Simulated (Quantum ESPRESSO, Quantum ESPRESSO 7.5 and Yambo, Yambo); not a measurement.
# As (buckled honeycomb monolayer): Bethe-Salpeter spectra with Yambo

How far does the k mesh set the exciton binding of As (buckled honeycomb monolayer)?

Program: Quantum ESPRESSO 7.5 and Yambo 5.3.0. Level of theory: PBE and many-body steps on it, plane waves. Results are calculated unless marked as measured.

**1. Starting point**

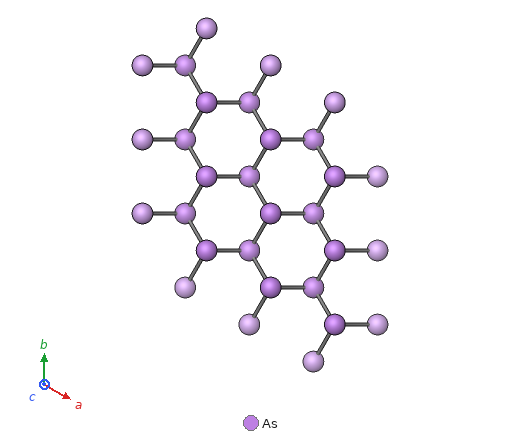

The starting structure, seen from above (arsenic purple). 3×3×1 cells are drawn. Some periodic images of atoms are drawn too.

The cell holds 2 atoms: 2 As. Cell: a = 3.611 Å, b = 3.611 Å, c = 14.000 Å, α = 90.0°, β = 90.0°, γ = 120.0°. Vacuum lies along c.

The structure was relaxed with PBE. The runs that relaxed it are not among those shown.

**2. Empty states on the mesh, 6×6×1 mesh, 97 bands**

This step: Quantum ESPRESSO 7.5; DFT, PBE, plane waves, norm-conserving pseudopotentials.

The sums over transitions need many empty states on a uniform mesh; this step solves for them.

Contents of pw.in:

```
&control
  calculation = 'nscf'
  prefix = 'x'
  outdir = 'o'
  pseudo_dir = 'pseudo'
/
&system
  ibrav = 0
  nat = 2
  ntyp = 1
  ecutwfc = 100.0
  nbnd = 97
  force_symmorphic = .true.
/
&electrons
  conv_thr = 1e-9
  electron_maxstep = 80
  diago_full_acc = .true.
  diago_thr_init = 5e-6
/
ATOMIC_SPECIES
  As 74.922 As.upf
CELL_PARAMETERS angstrom
  3.6112698398 0.0000000000 0.0000000000
  -1.8056349199 3.1274514212 0.0000000000
  0.0000000000 0.0000000000 14.0000000000
ATOMIC_POSITIONS crystal
  As 0.3333333333 0.6666666667 0.4503483138
  As 0.6666666667 0.3333333333 0.5496516862
K_POINTS automatic
  6 6 1 0 0 0
```

On the command line:

```
> OMP_NUM_THREADS=1 mpirun -n 4 pw.x -nk 4 -in pw.in > pw.out
```

Output:

```text
Program PWSCF v.7.5 starts

     This program is part of the open-source Quantum ESPRESSO suite
     for quantum simulation of materials; please cite
         "P. Giannozzi et al., J. Phys.:Condens. Matter 21 395502 (2009);
         "P. Giannozzi et al., J. Phys.:Condens. Matter 29 465901 (2017);
         "P. Giannozzi et al., J. Chem. Phys. 152 154105 (2020);
     in publications or presentations arising from this work. More details at

     Atomic positions and unit cell read from directory:
     o/x.save/

     Message from routine setup:
[...]
-185.6155-185.6151-129.0137-129.0132-129.0117-129.0111-128.9551-128.9540
[...]
29.6868  29.9012  29.9846  30.4616  30.6567  31.1708  31.3293  31.6336
    32.3108  33.1659  33.2826  33.4428  33.5312  33.6466  33.8154  33.8323
    34.3604

          k = 0.0000-0.5774 0.0000 ( 18060 PWs)   bands (ev):

     [... further k-points ...]

     highest occupied, lowest unoccupied level (ev):    -0.9090    0.7366

     XML data file, pseudopotentials, collected wavefunctions

=------------------------------------------------------------------------------=
   JOB DONE.
=------------------------------------------------------------------------------=
```

It took 24 s on 4 MPI ranks of Arm Neoverse V2, shared host; peak memory 0.94 GiB; 94 s of CPU time.

This step gave:

```
gap                                                           : 1.646 eV
k of the valence top                                          : 0, 0, 0
k of the conduction bottom                                    : 0, 0.3333, 0
least direct gap                                              : 1.948 eV
k points computed                                             : 7
lowest point of the top converged band, above the valence top : 34.81 eV
```

On this mesh the gap is 1.646 eV.

The density comes from a self-consistent run that is not shown.

**3. Conversion and set-up**

This step: Yambo 5.3.0; conversion and set-up on PBE, plane waves, norm-conserving pseudopotentials.

The states are converted to the many-body program's format and the q mesh is built.

On the command line:

```
> (cd o/x.save; p2y > p2y.log; mv SAVE ../..); yambo > setup.log
```

Output:

```text
 Yambo, version 5.3.0

 [02] CORE Variables Setup
 =========================

  [02.01] Unit cells
  ==================

  Cell kind             :  HCP
  Atoms in the cell     :  As
  number of As atoms    :  2

  List of atomic masses
  Mass of As    :  74.92200

  List of atomic coordinates    : [cc]
  As1       : -0.34122E-09   3.9400       11.914      order 1
  As2       :   3.41216   1.97001  14.54168  order 2

  Alat factors          :   6.82431   5.91003  26.45617 [a.u.]
  Direct lattice volume :   1067.03    [a.u.]
  Direct lattice vectors:  A[ 1 ]  A[ 2 ]  A[ 3 ]
[...]
BZ  Q-points                                      :   36

 K/Q-points units:
 rlu = crystal or reduced units; cc = cartesian coordinates; iku = interal k-units

 Q [1]          [rlu]:  0.000000  0.000000  0.000000
 Q [2]          [rlu]: -0.22044E-17  0.16667       0.0000
 Q [3]          [rlu]: -0.44089E-17  0.33333       0.0000
 Q [4]          [rlu]:  0.66133E-17 -0.50000       0.0000
 Q [5]          [rlu]:  0.166667  0.166667  0.000000
 Q [6]          [rlu]:  0.166667  0.333333  0.000000
 Q [7]          [rlu]:  0.333333  0.333333  0.000000

  [03.01] X indexes
  =================

   [03.01.01] Sigma indexes
   ========================

 [06] Game Over & Game summary
```

**4. Screening and self-energy, 6×6×1 mesh, 97 bands, screening to 108.8 eV**

Now the one-shot GW correction: screening in the RPA, then the self-energy of the levels asked for.

This step: G0W0 on PBE, plane waves, norm-conserving pseudopotentials.

Contents of gw1.in:

```
HF_and_locXC
gw0
dyson
ppa
em1d
rim_cut
rim_w
RandQpts= 3000000
RandGvec= 100 RL
CUTGeo= "slab z"
RandGvecW= 9 RL
EXXRLvcs= 100 Ry
VXCRLvcs= 400 Ry
Chimod= "HARTREE"
% BndsRnXp
 1 | 97 |
%
NGsBlkXp= 8 Ry
% LongDrXp
 1 | 1 | 0 |
%
% GbndRnge
 1 | 97 |
%
DysSolver= "n"
ExtendOut
PPAPntXp= 27.21138 eV
% QPkrange
 1 | 7 | 21 | 26 |
%
```

On the command line:

```
> OMP_NUM_THREADS=1 mpirun -n 4 yambo -F gw1.in -J gw1 -C gw1 > gw1.log
```

Output:

```text
 Yambo, version 5.3.0

 [02] CORE Variables Setup
 =========================

  [... cell, symmetries and grids as in the set-up ...]

  [02.05] Energies & Occupations
  ==============================

  [X] === General ===
  [X] Electronic Temperature                        :  0.000000  0.000000 [eV K]
  [X] Bosonic    Temperature                        :  0.000000  0.000000 [eV K]
  [X] Finite Temperature mode                       : no
  [X] El. density                                   :  0.29092E+24 [cm-3]
[...]
Sc bands terminator                              : no
  Sx RL components                                 :  18025

  QP @ state[ 1 ] K range                          :   1   7
  QP @ state[ 1 ] b range                          :  21  26
  GF energies kind                                 : Perdew, Burke & Ernzerhof(X)+Perdew, Burke & Ernzerhof(C)
  GF WF`s kind                                     : Perdew, Burke & Ernzerhof(X)+Perdew, Burke & Ernzerhof(C)
  Xs energies kind                                 : Perdew, Burke & Ernzerhof(X)+Perdew, Burke & Ernzerhof(C)
  Xs WF`s kind                                     : Perdew, Burke & Ernzerhof(X)+Perdew, Burke & Ernzerhof(C)

 [14] Game Over & Game summary
```

This step gave:

| Item | Value |
| --- | --- |
| G0W0 gap on the mesh | 2.549 eV |
| starting gap on the mesh | 1.646 eV |
| k of the valence top | 0, 0, 0 |
| k of the conduction bottom | 0, 0.3333, 0 |
| least direct G0W0 gap on the computed points | 3.037 eV |

The gap on the mesh goes from 1.65 eV to 2.55 eV, a correction of +0.90 eV.

The gap opens by 0.904 eV; the next steps shift the empty bands rigidly by 1.089 eV, the correction at the start's least direct gap.

**5. Excitons**

Optical absorption needs the electron-hole interaction, solved here in a basis of vertical transitions on the mesh.

This step: Bethe-Salpeter equation on PBE with a scissors shift, plane waves, norm-conserving pseudopotentials.

Contents of bse2.in:

```
optics
bss
bse
em1s
dipoles
rim_cut
rim_w
RandQpts= 3000000
RandGvec= 100 RL
CUTGeo= "slab z"
RandGvecW= 9 RL
Chimod= "HARTREE"
BSKmod= "SEX"
BSEmod= "resonant"
BSSmod= "d"
BSENGexx= 30 Ry
BSENGBlk= 6 Ry
% BSEQptR
 1 | 1 |
%
% BSEBands
 21 | 29 |
%
% BEnRange
 0 | 8 | eV
%
% BDmRange
 0.1 | 0.1 | eV
%
BEnSteps= 161
% BLongDir
 1 | 0 | 0 |
%
% BndsRnXs
 1 | 57 |
%
NGsBlkXs= 6 Ry
% LongDrXs
 1 | 1 | 0 |
%
% KfnQP_E
 1.089 | 1.0 | 1.0 |
%
WRbsWF
```

On the command line:

```
> OMP_NUM_THREADS=1 mpirun -n 4 yambo -F bse2.in -J bse2 -C bse2 > bse2.log
```

Output:

```text
 Yambo, version 5.3.0

 [02] CORE Variables Setup
 =========================

  [... cell, symmetries and grids as in the set-up ...]

  [02.05] Energies & Occupations
  ==============================

  [X] === General ===
  [X] Electronic Temperature                        :  0.000000  0.000000 [eV K]
  [X] Bosonic    Temperature                        :  0.000000  0.000000 [eV K]
  [X] Finite Temperature mode                       : no
  [X] El. density                                   :  0.29092E+24 [cm-3]
  [X] Fermi Level                                   : -0.908984 [eV]

  [X] === Gaps and Widths ===
  [X] Conduction Band Min                           :  1.645614 [eV]
  [X] Valence Band Max                              :  0.000000 [eV]
  [X] Filled Bands                                  :  23
  [X] Empty Bands                                   :   24   97
  [X] Direct Gap                                    :  1.948162 [eV]
  [X] Direct Gap localized at k                     :  1
  [X] Indirect Gap                                  :  1.645614 [eV]
  [X] Indirect Gap between kpts                     :  1  3
  [X] Last valence band width                       :  1.964014 [eV]
  [X] 1st conduction band width                     :  1.151044 [eV]

 [03] Transferred momenta grid and indexing
 ==========================================

 [BZ sampling] Q-grid is User defined and/or read from the database

 IBZ Q-points                                      :   7
 BZ  Q-points                                      :   36

 K/Q-points units:
 rlu = crystal or reduced units; cc = cartesian coordinates; iku = interal k-units

 Q [1]          [rlu]:  0.000000  0.000000  0.000000
 Q [2]          [rlu]: -0.22044E-17  0.16667       0.0000
 Q [3]          [rlu]: -0.44089E-17  0.33333       0.0000
 Q [4]          [rlu]:  0.66133E-17 -0.50000       0.0000
 Q [5]          [rlu]:  0.166667  0.166667  0.000000
 Q [6]          [rlu]:  0.166667  0.333333  0.000000
 Q [7]          [rlu]:  0.333333  0.333333  0.000000

  [03.01] X + BSE indexes
  =======================

   [03.01.01] Sigma indexes
   ========================

 [04] Coloumb potential Random Integration (RIM)
 ===============================================

 Performing RIM of v_slab

  [04.01] RIM initialization
  ==========================

  * Diagonal components only detected *

  8 x (sBL volume)        :  0.051660 [a.u.]
  sBZ random points       :  3000000
  Points outside the sBZ  :  24001124
  RL volume               :  0.232469 [a.u.]
  Integrated volume       :  0.232458 [a.u.]

  [04.02] RIM integrals
  =====================

  Gamma point sphere radius             :  0.041605 [a.u.]
  Points outside the sphere             :  2398760
  [Int_sBZ(q=0) 1/q^2]*(Vol_sBZ)^(-1/3) =:  7.487854
                                 should be <:  7.795600

  Summary of Coulomb integrals for non-metallic bands |Q|[au] RIM/Bare

  Q [1] 0.100000E-4 0.960523 * Q [2] 0.177190 0.997424
  Q [5] 0.306902 1.024725 * Q [3] 0.354380 1.023555
  Q [6] 0.468801 1.017765 * Q [4] 0.531570 1.014447
  Q [7] 0.613804 1.011452
  Non-periodic chartesian directions : none
  Optical renormalization            :  26.45617 [au]
  Polarizability dimension           : length

 [05] Coloumb potential CutOffslab
 =================================

 Cut directionsZ
 Slab Cutoff:Z
 Symmetry test passed : yes

 [06] External/Internal QP corrections
 =====================================

 [QP_apply] Action to be applied: USER defined scissor

  [06.01]  QP corrections report
  ==============================

  [K+QP] === General ===
  [K+QP] Electronic Temperature                     :  0.000000  0.000000 [eV K]
  [K+QP] Bosonic    Temperature                     :  0.000000  0.000000 [eV K]
  [K+QP] Finite Temperature mode                    : no
  [K+QP] El. density                                :  0.29092E+24 [cm-3]
  [K+QP] Fermi Level                                :  0.000000 [eV]

  [K+QP] === Gaps and Widths ===
[...]
[WARNING] [r,Vnl^pseudo] included in position and velocity dipoles.

  [WARNING] In case H contains other non local terms, these are neglected

 [08] Static Dielectric Matrix
 =============================

 [WR./bse2//ndb.em1s]------------------------------------------------------------
  Brillouin Zone Q/K grids (IBZ/BZ)                :    7   36    7   36
  RL vectors                                       :  21365 [WF]
  Coulomb cutoff potential                         : slab z
  Electronic Temperature                           :  0.000000 [K]
  Bosonic    Temperature                           :  0.000000 [K]
  Static diel. fun.  energies                      : Perdew, Burke & Ernzerhof(X)+Perdew, Burke & Ernzerhof(C)
  wavefunctions                                    : Perdew, Burke & Ernzerhof(X)+Perdew, Burke & Ernzerhof(C)
  Global Gauge                                     : length
  X matrix size                                    :  291
  X band range                                     :    1   57
  X e/h energy range                               : -1.000000 -1.000000 [eV]
  X Time ordering                                  : T
  X Hxc Kernel                                     : HARTREE
  X Drude frequency                                :  0.000000  0.000000
  X poles                                          :  100.0000 [o/o]
  RL vectors in the sum                            :  21365
  [r,Vnl] included                                 : yes
  Field direction                                  :  0.707107E-5  0.707107E-5   0.00000
  BZ energy Double Grid                            : no
  BZ energy DbGd points                            : 0
  BZ Q point size factor                           : -1.000000
  X Optical Averaged directions                    : none

 [09] Bethe Salpeter Equation driver
 ===================================

 [WARNING] Coulomb cutoff at q=0. Default/Suggested Lkind= bar

  [09.01] Bethe Salpeter Equation @q1
  ===================================

   [09.01.01] Transition pre-analysis @q1
   ======================================

   [09.01.02] Transition Groups build-up @q1
   =========================================

   [BSK] Transition groups (total):  14
   [BSK] Size (resonant):   648
   [BSK]         (total):   648
   [BSK] N. of matrices :  1

   [09.01.03] Loading Dipoles @q1
   ==============================

   [09.01.04] Independent Particles properties @q1
   ===============================================

   Optical renormalization       :  26.45617 [a.u.]
   Polarizability dimension      : length

   ==========================================================

   [BSE] Exchange components :  2933
   [BSE] Correlation components :   291  1337

    [09.01.05.01] RIM-W interpolation
    =================================

    [WARNING] RIM-W works only for 2D semiconductors with slab cutoff
    Found compatible q grid: 2D
    q_min[ 1 ]:  0.16667      0.67361E-12   0.0000     [rlu]
     0.166667  0.083333  0.000000 [iku]
    q_min[ 2 ]:  0.22044E-17  0.16667       0.0000     [rlu]
     0.22044E-17  0.16667       0.0000     [iku]
    G-vectors :   9
    G-vectors loaded:   63
    Number of interpolated frequencies:  1

    Evaluating coefficients q = 0

    [09.01.05.02] RIM-W integrals
    =============================

    8 x (sBL volume)        :  0.051660 [a.u.]
    sBZ random points       :  3000000
    Points outside the sBZ  :  24001124
    RL volume               :  0.232469 [a.u.]
    Integrated volume       :  0.232458 [a.u.]

    [09.01.05.03] RIM integrals
    ===========================

    Comparison between head Wc = W - v averages: < Wc > [au] RIM-W/RIM

     < -Wc [Q = 1] > 0.363429E-1 0.480662E-4 * < -Wc [Q = 2] > 0.005322 0.005133
     < -Wc [Q = 3] > 0.974024E-3 0.952867E-3 * < -Wc [Q = 4] > 0.324305E-3 0.320549E-3
     < -Wc [Q = 5] > 0.001430 0.001396 * < -Wc [Q = 6] > 0.467777E-3 0.462862E-3
     < -Wc [Q = 7] > 0.216504E-3 0.215149E-3

    Comparison between head Wc = W - v averages: < Wc > [au] RIM-W/RIM

     < -Wc [G = 1,G`=0] > 0.363429E-1 0.480662E-4 * < -Wc [G = 2,G`=0] >-0.002018 0.000000
     < -Wc [G = 3,G`=0] >-0.002018 0.000000 * < -Wc [G = 4,G`=0] > 0.701210E-4  0.00000
     < -Wc [G = 5,G`=0] > 0.701004E-4  0.00000 * < -Wc [G = 6,G`=0] > 0.499299E-4  0.00000
     < -Wc [G = 7,G`=0] > 0.499556E-4  0.00000 * < -Wc [G = 8,G`=0] >-0.163373E-4  0.00000
     < -Wc [G = 9,G`=0] >-0.163397E-4  0.00000

    [09.01.05.04] Screened interaction header I/O
    =============================================

    [09.01.05.05] Main kernel loop
    ==============================

    [09.01.05.06] Wave-Function Phases
    ==================================

    [BSE] WF phases found       :  76.45503 [o/o]

   [09.01.06] BSE solver(s) @q1
   ============================

   [09.01.07] Diago Solver @q1
   ===========================

 [12] Game Over & Game summary
```

Numbers from this step:

```
transitions in the window                                      : 648
direct gap of the transition levels                            : 3.037 eV
lowest state                                                   : 2.088 eV
first strong exciton (over a fiftieth of the strongest listed) : 2.088 eV
binding of the lowest state below the direct gap               : 0.9492 eV
```

The lowest state lies at 2.088 eV, 0.949 eV under the direct gap.

Lines within 3 meV are set at the lowest of them, and the highest group, which the list may cut short, is left out; lines within 3 meV are set at the lowest of them, and the highest group, which the list may cut short, is left out. Exciton lines, with heights relative to the strongest:

| position (eV) | lines merged | strength, relative |
| --- | --- | --- |
| 2.088 | 2 | 65 |
| 2.494 | 2 | 19 |
| 2.547 | 2 | 0.0 |
| 2.557 | 1 | 0.0 |
| 2.585 | 1 | 0.0 |
| 2.648 | 1 | 0.0 |
| 2.779 | 2 | 4.7 |
| 2.808 | 1 | 0.1 |
| 2.849 | 2 | 0.1 |
| 2.882 | 1 | 0.0 |
| 2.956 | 1 | 0.0 |
| 3.018 | 2 | 100 |
| 3.071 | 2 | 0.0 |

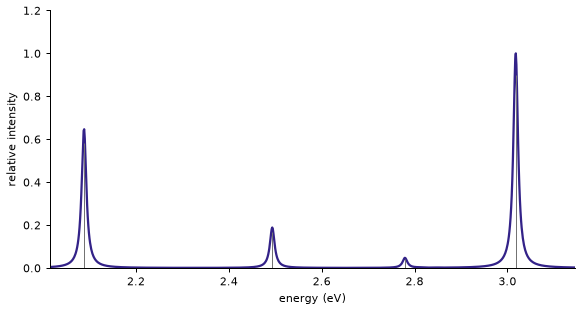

The exciton spectrum, broadened with Lorentzians of width 0.012 eV; bars mark the lines.

The Im polarisability of the sheet has structure finer than the step of the table below, so its rows give means over 0.25 eV, whole bins alone (the curve runs from 0 to 8 eV). Peaks (eV: height): BSE 2.100: 40.1, 3.000: 61.4, 3.950: 26.1; no electron-hole interaction 3.050: 27.5, 4.000: 43.4, 4.250: 42, 4.950: 34.5, 6.500: 10.4.

Sheet polarisability (bohr); field along x; broadening 0.1 eV; transition window only. Limits: finite bands, cutoff and mesh; no spin-orbit coupling; exciton not shown settled in the k mesh. Table of Im polarisability of the sheet by photon energy; means over each step:

| photon energy (eV) | BSE | no electron-hole interaction |
| --- | --- | --- |
| 0.25 | 0.278 | 0.123 |
| 0.50 | 0.350 | 0.142 |
| 0.75 | 0.456 | 0.166 |
| 1.00 | 0.630 | 0.197 |
| 1.25 | 0.949 | 0.239 |
| 1.50 | 1.68 | 0.297 |
| 1.75 | 4.40 | 0.384 |
| 2.00 | 23.9 | 0.524 |
| 2.25 | 17.6 | 0.786 |
| 2.50 | 13.5 | 1.42 |
| 2.75 | 14.6 | 4.15 |
| 3.00 | 45.5 | 19.2 |
| 3.25 | 24.6 | 8.72 |
| 3.50 | 12.2 | 7.84 |
| 3.75 | 13.0 | 11.4 |
| 4.00 | 21.1 | 33.7 |
| 4.25 | 6.08 | 33.7 |
| 4.50 | 3.64 | 14.3 |
| 4.75 | 5.48 | 13.1 |
| 5.00 | 4.45 | 27.2 |
| 5.25 | 3.41 | 8.25 |
| 5.50 | 7.44 | 5.66 |
| 5.75 | 4.35 | 7.97 |
| 6.00 | 2.22 | 4.73 |
| 6.25 | 3.24 | 5.26 |
| 6.50 | 2.33 | 9.02 |
| 6.75 | 1.13 | 4.51 |
| 7.00 | 1.24 | 3.16 |
| 7.25 | 1.34 | 5.20 |
| 7.50 | 1.49 | 3.60 |
| 7.75 | 1.43 | 2.01 |

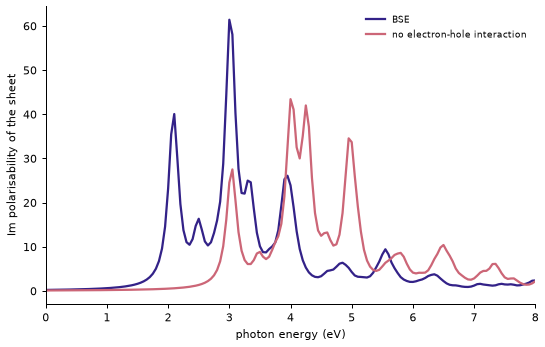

Im polarisability of the sheet, plotted against photon energy.

(Part 1 of 4 ends here.)

[Paths, hosts, dates, memory and timing lines, banners, echoed tables and standing remarks are left out of the program output.]

[Logs are printed without paths, hosts, clocks, repeated set-up lines and the standing remarks that a program may print on its own settings, such as how far it seeks lower states.]

[Runs of the session that timed out or met a known fault of the program may be left out.]

[Hosts, paths, dates, database ids (printed as entryN), source tags and the programs' standing remarks are cut or masked in the printed files.]
